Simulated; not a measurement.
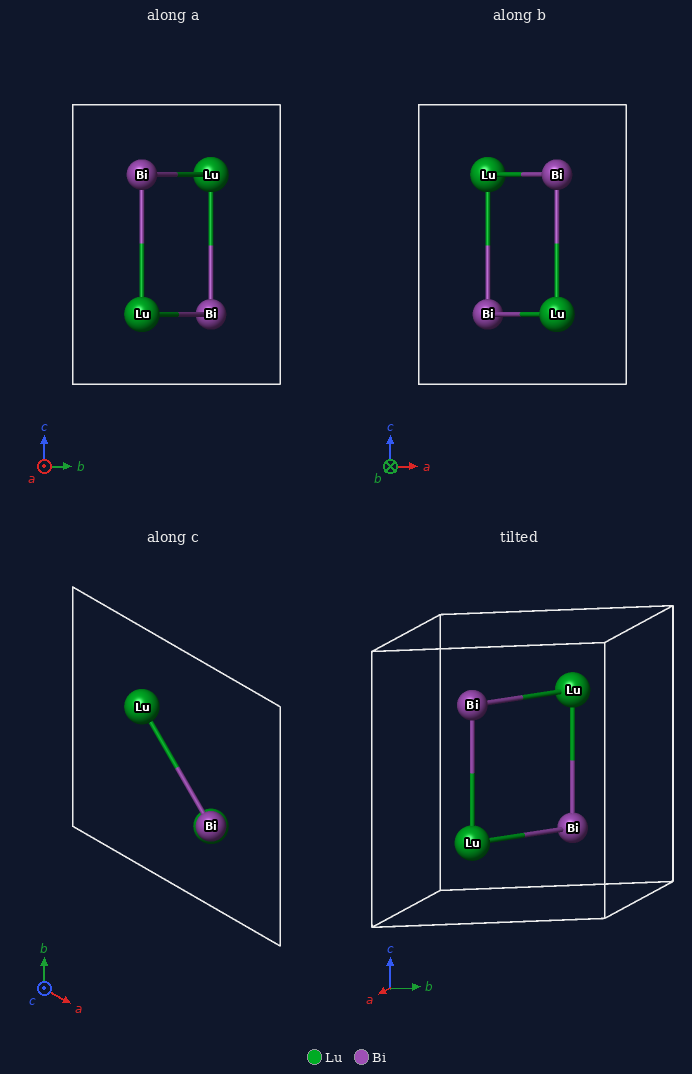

Crystal structure, ball-and-stick style, seen along the a axis, along the b axis, along the c axis and slightly off an axis. The conventional unit cell is drawn as a box.

Lattice parameters: a = 5.256 Å, b = 5.256 Å, c = 6.140 Å, α = 90.00°, β = 90.00°, γ = 120.00°. Put a along x and b in the xy plane.

Convert the drawing into a POSCAR file.

```
Lu Bi
1.0
     5.256    0.000    0.000
    -2.628    4.552    0.000
     0.000    0.000    6.140
Lu Bi
2 2
Direct
  0.3333 0.6667 0.7500
  0.6667 0.3333 0.2500
  0.3333 0.6667 0.2500
  0.6667 0.3333 0.7500
```

The structure was taken from a structure type filled with these elements by a generator (whether the compound takes this form wasn't checked). Earlier steps of the study, as a rule a relaxation of our own, may have changed the cell and positions, so they can lie some per cent off the listed ones. It was run through an electronic-structure code as a DFT input.

Cost: the r2SCAN single point behind this (4 atoms in its input) took 14 s of wall time on 2 threads of Arm Neoverse V1, with a peak memory of 0.77 GiB. The host was shared, and the program was a development build.
